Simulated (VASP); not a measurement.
**Band-structure calculation, with input and output: BN**

BN (2 atoms in the cell), computed with DFT, r2SCAN, plane waves, PAW (VASP 6.6.1).

The structure was built on a prototype by a generator. The geometry comes from this level: r2SCAN (a point of a series of strains).

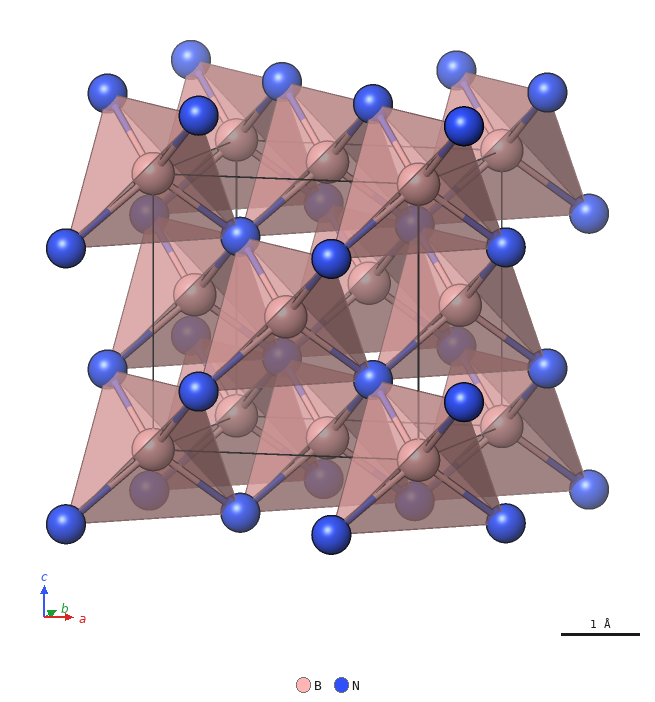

Fig. 1: The input geometry (polyhedral view of the cell 4 times as large as that of the calculation, set on its symmetry axes, seen slightly off an axis; polyhedra are completed across the faces of the cell).

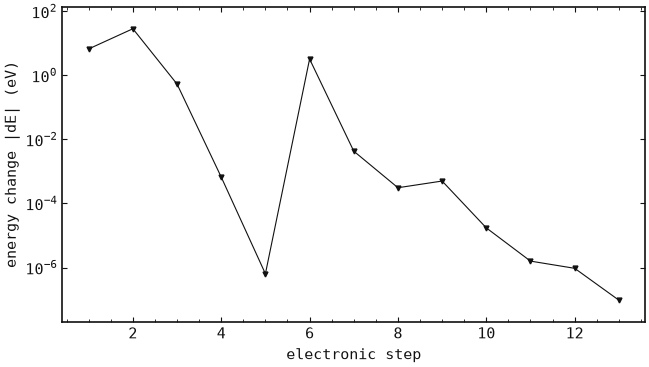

Fig. 2: Convergence of the self-consistent field: energy change |dE| against the electronic step. It takes 13 electronic steps. The density is held fixed in the first few steps, and dE rises again when its update begins.

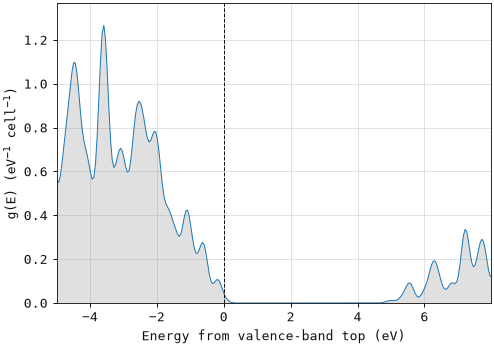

Fig. 3: Density of states (the curve is built from the levels of the k mesh with Gaussians 0.3 eV wide, which also blur the band edges), with energies from the valence-band top. There is a gap of 4.98 eV on the k-point mesh. Small ripples come from the finite k-point mesh.

These pictures come from the run below.

### INCAR
```
ENCUT = 520.000000
SIGMA = 0.010000
EDIFF = 1.00e-07
ALGO = Normal
METAGGA = R2SCAN
PREC = Accurate
IBRION = -1
ISIF = 2
ISMEAR = 0
NBANDS = 11
NELM = 120
NSW = 0
LASPH = .TRUE.
LCHARG = .TRUE.
LELF = .TRUE.
LWAVE = .FALSE.
LREAL = .FALSE.
```

### KPOINTS
```
KPOINTS created by Atomic Simulation Environment
0
Gamma
12 12 12
0 0 0
```

### KPOINTS_OPT
```
special points
7
Reciprocal
0.0000000000 0.0000000000 0.0000000000 1
-0.5000000000 -0.5000000000 0.0000000000 1
-0.3750000000 -0.3750000000 0.2500000000 1
-0.3750000000 0.0000000000 0.3750000000 1
0.0000000000 0.0000000000 0.5000000000 1
-0.5000000000 -0.2500000000 0.2500000000 1
0.0000000000 0.5000000000 0.5000000000 1
```

### POSCAR
```
B  N
 1.0000000000000000
    -0.0000000000000000    1.8048254650102595    1.8048254650102595
     1.8048254650102595   -0.0000000000000000    1.8048254650102595
     1.8048254650102595    1.8048254650102595    0.0000000000000000
 B   N
   1   1
Cartesian
  0.0000000000000000  0.0000000000000000 -0.0000000000000000
  0.9024127325051298  0.9024127325051298  0.9024127325051298
```

Launch command:
```bash
mpirun -np 1 vasp_std
```

### OSZICAR
```
N       E                     dE             d eps       ncg     rms          rms(c)
DAV:   1     0.670225383286E+01    0.67023E+01   -0.53986E+03  1616   0.758E+02
DAV:   2    -0.218842659693E+02   -0.28587E+02   -0.27743E+02  1879   0.169E+02
DAV:   3    -0.224193105568E+02   -0.53504E+00   -0.53417E+00  1884   0.197E+01
DAV:   4    -0.224199775224E+02   -0.66697E-03   -0.66696E-03  1707   0.778E-01
DAV:   5    -0.224199781600E+02   -0.63762E-06   -0.63762E-06  1812   0.241E-02    0.664E+00
DAV:   6    -0.191766889913E+02    0.32433E+01   -0.18725E+00  1584   0.796E+00    0.359E+00
DAV:   7    -0.191723900252E+02    0.42990E-02   -0.26563E-01  1645   0.382E+00    0.185E+00
DAV:   8    -0.191720799614E+02    0.31006E-03   -0.43453E-02  1713   0.135E+00    0.171E-01
DAV:   9    -0.191715783430E+02    0.50162E-03   -0.63578E-03  1809   0.540E-01    0.997E-02
DAV:  10    -0.191715610560E+02    0.17287E-04   -0.48008E-04  1719   0.167E-01    0.323E-02
DAV:  11    -0.191715626413E+02   -0.15852E-05   -0.42645E-05  1776   0.505E-02    0.821E-03
DAV:  12    -0.191715635858E+02   -0.94455E-06   -0.12806E-06  1746   0.102E-02    0.150E-03
DAV:  13    -0.191715636815E+02   -0.95709E-07   -0.20203E-07  1330   0.295E-03
   1 F= -.19171564E+02 E0= -.19171564E+02  d E =-.218155E-23
       N       E                     dE             ncg
DAV:   1     0.695385172099E+03   -0.26054E+04      178
DAV:   2     0.518937721706E+03   -0.17645E+03      191
DAV:   3     0.517061416940E+03   -0.18763E+01      181
DAV:   4     0.517059736659E+03   -0.16803E-02      166
DAV:   5     0.517059735283E+03   -0.13761E-05      181
DAV:   6     0.517059735282E+03   -0.17982E-08      166
```

### Parts of OUTCAR
```
k-points           NKPTS =     72   k-points in BZ     NKDIM =     72   number of bands    NBANDS=     11

   NELECT =       8.0000    total number of electrons

   dimension x,y,z NGX =    20 NGY =   20 NGZ =   20
   dimension x,y,z NGXF=    40 NGYF=   40 NGZF=   40

  energy-cutoff  :      520.00
  volume of cell :       11.76
      direct lattice vectors                 reciprocal lattice vectors
     0.000000000  1.804825465  1.804825465    -0.277035098  0.277035098  0.277035098
     1.804825465  0.000000000  1.804825465     0.277035098 -0.277035098  0.277035098
     1.804825465  1.804825465  0.000000000     0.277035098  0.277035098 -0.277035098

 k-points in reciprocal lattice and weights: KPOINTS created by Atomic Simulation Env
   0.00000000  0.00000000  0.00000000       0.001
   0.08333333  0.00000000  0.00000000       0.005
   0.16666667  0.00000000  0.00000000       0.005
   0.25000000  0.00000000  0.00000000       0.005
   0.33333333  0.00000000  0.00000000       0.005
   0.41666667  0.00000000  0.00000000       0.005
   0.50000000  0.00000000  0.00000000       0.002
   0.08333333  0.08333333  0.00000000       0.003
   0.16666667  0.08333333  0.00000000       0.014
   0.25000000  0.08333333  0.00000000       0.014
   0.33333333  0.08333333  0.00000000       0.014
   0.41666667  0.08333333  0.00000000       0.014
   0.50000000  0.08333333  0.00000000       0.014
  -0.41666667  0.08333333  0.00000000       0.014
  -0.33333333  0.08333333  0.00000000       0.014
  -0.25000000  0.08333333  0.00000000       0.014
  -0.16666667  0.08333333  0.00000000       0.014
  -0.08333333  0.08333333  0.00000000       0.007
   0.16666667  0.16666667  0.00000000       0.003
   0.25000000  0.16666667  0.00000000       0.014
   0.33333333  0.16666667  0.00000000       0.014
   0.41666667  0.16666667  0.00000000       0.014
   0.50000000  0.16666667  0.00000000       0.014
  -0.41666667  0.16666667  0.00000000       0.014
  -0.33333333  0.16666667  0.00000000       0.014
  -0.25000000  0.16666667  0.00000000       0.014
  -0.16666667  0.16666667  0.00000000       0.007
   0.25000000  0.25000000  0.00000000       0.003
   0.33333333  0.25000000  0.00000000       0.014
   0.41666667  0.25000000  0.00000000       0.014
   0.50000000  0.25000000  0.00000000       0.014
  -0.41666667  0.25000000  0.00000000       0.014
  -0.33333333  0.25000000  0.00000000       0.014
  -0.25000000  0.25000000  0.00000000       0.007
   0.33333333  0.33333333  0.00000000       0.003
   0.41666667  0.33333333  0.00000000       0.014
   0.50000000  0.33333333  0.00000000       0.014
  -0.41666667  0.33333333  0.00000000       0.014
  -0.33333333  0.33333333  0.00000000       0.007
   0.41666667  0.41666667  0.00000000       0.003
   0.50000000  0.41666667  0.00000000       0.014
  -0.41666667  0.41666667  0.00000000       0.007
   0.50000000  0.50000000  0.00000000       0.002
   0.25000000  0.16666667  0.08333333       0.014
   0.33333333  0.16666667  0.08333333       0.028
   0.41666667  0.16666667  0.08333333       0.028
   0.50000000  0.16666667  0.08333333       0.028
  -0.41666667  0.16666667  0.08333333       0.014
   0.33333333  0.25000000  0.08333333       0.014
   0.41666667  0.25000000  0.08333333       0.028
   0.50000000  0.25000000  0.08333333       0.028
  -0.41666667  0.25000000  0.08333333       0.028
  -0.33333333  0.25000000  0.08333333       0.028
  -0.25000000  0.25000000  0.08333333       0.028
  -0.16666667  0.25000000  0.08333333       0.014
   0.41666667  0.33333333  0.08333333       0.014
   0.50000000  0.33333333  0.08333333       0.028
  -0.41666667  0.33333333  0.08333333       0.028
  -0.33333333  0.33333333  0.08333333       0.028
  -0.25000000  0.33333333  0.08333333       0.014
   0.50000000  0.41666667  0.08333333       0.014
  -0.41666667  0.41666667  0.08333333       0.028
  -0.33333333  0.41666667  0.08333333       0.014
  -0.41666667  0.50000000  0.08333333       0.007
   0.50000000  0.33333333  0.16666667       0.014
  -0.41666667  0.33333333  0.16666667       0.028
  -0.33333333  0.33333333  0.16666667       0.014
  -0.41666667  0.41666667  0.16666667       0.014
  -0.33333333  0.41666667  0.16666667       0.028
  -0.25000000  0.41666667  0.16666667       0.014
  -0.33333333  0.50000000  0.16666667       0.007
  -0.25000000  0.50000000  0.25000000       0.003

 E-fermi :   7.3627

 k-point     1 :       0.0000    0.0000    0.0000
  band No.  band energies     occupation
      1     -14.0457      2.00000
      2       7.2972      2.00000
      3       7.2972      2.00000
      4       7.2972      2.00000
      5      16.8453      0.00000
      6      16.8453      0.00000
      7      16.8453      0.00000
      8      18.4358      0.00000
      9      33.5174      0.00000
     10      36.0955      0.00000
     11      36.0955      0.00000

 k-point     2 :       0.0833    0.0000    0.0000
  band No.  band energies     occupation
      1     -13.8700      2.00000
      2       6.3419      2.00000
      3       7.1100      2.00000
      4       7.1100      2.00000
      5      17.0736      0.00000
      6      17.1344      0.00000
      7      17.1344      0.00000
      8      19.0238      0.00000
      9      33.3087      0.00000
     10      33.9737      0.00000
     11      33.9737      0.00000

 k-point     3 :       0.1667    0.0000    0.0000
  band No.  band energies     occupation
      1     -13.3502      2.00000
      2       4.1415      2.00000
      3       6.6534      2.00000
      4       6.6534      2.00000
      5      17.3938      0.00000
      6      17.8063      0.00000
      7      17.8063      0.00000
      8      20.4458      0.00000
      9      32.3657      0.00000
     10      32.3657      0.00000
     11      32.7276      0.00000

 k-point     4 :       0.2500    0.0000    0.0000
  band No.  band energies     occupation
      1     -12.5126      2.00000
      2       1.5601      2.00000
      3       6.1243      2.00000
      4       6.1243      2.00000
      5      17.6820      0.00000
      6      18.4423      0.00000
      7      18.4423      0.00000
      8      21.8976      0.00000
      9      31.9738      0.00000
     10      31.9738      0.00000
     11      32.1502      0.00000

 k-point     5 :       0.3333    0.0000    0.0000
  band No.  band energies     occupation
      1     -11.4275      2.00000
      2      -0.9304      2.00000
      3       5.6714      2.00000
      4       5.6714      2.00000
      5      17.9261      0.00000
      6      18.7564      0.00000
      7      18.7564      0.00000
      8      22.9588      0.00000
      9      31.9333      0.00000
     10      32.8688      0.00000
     11      32.8688      0.00000

 [... the levels of 66 k-points are left out ...]

 k-point    72 :      -0.2500    0.5000    0.2500
  band No.  band energies     occupation
      1      -8.0061      2.00000
      2      -0.6896      2.00000
      3       0.0512      2.00000
      4       0.5812      2.00000
      5      17.6506      0.00000
      6      21.6035      0.00000
      7      22.7862      0.00000
      8      22.9276      0.00000
      9      28.0465      0.00000
     10      34.4706      0.00000
     11      38.3722      0.00000

  Total        0.0840155      0.0840155      0.0840155      0.0000000      0.0000000     -0.0000000
  in kB       11.4481217     11.4481217     11.4481217      0.0000000      0.0000000     -0.0000000
  external PRESSURE =      11.4481217 kB  Pullay stress =       0.0000000 kB

 POSITION                                       TOTAL-FORCE (eV/Angst)
 -----------------------------------------------------------------------------------
      0.00000      0.00000      0.00000         0.000000      0.000000      0.000000
      0.90241      0.90241      0.90241        -0.000000     -0.000000     -0.000000
 -----------------------------------------------------------------------------------
    total drift:                                0.000000      0.000000      0.000000

  FREE ENERGIE OF THE ION-ELECTRON SYSTEM (eV)
  ---------------------------------------------------
  free  energy   TOTEN  =       -19.1715636815 eV

  energy  without entropy=      -19.1715636815  energy(sigma->0) =      -19.17156368
```

### Results in brief

| quantity | value |
| --- | --- |
| outcome | converged |
| space group (tolerance 0.01 Å) | F-43m (216) |
| electrons treated | 8 |
| free energy | −19.1716 eV |
| Fermi energy | 7.363 eV |
| band gap | 4.98 eV |
| pressure | 1.14 GPa |
| largest force (length of the vector) | under 0.001 eV/Å |
| hardware | 1 CPU thread, shared host |
| wall time | 29 s |
| peak memory | 0.13 GiB |

Hardware: one MPI rank of Intel Xeon Platinum 8488C. The machine was shared with other jobs.
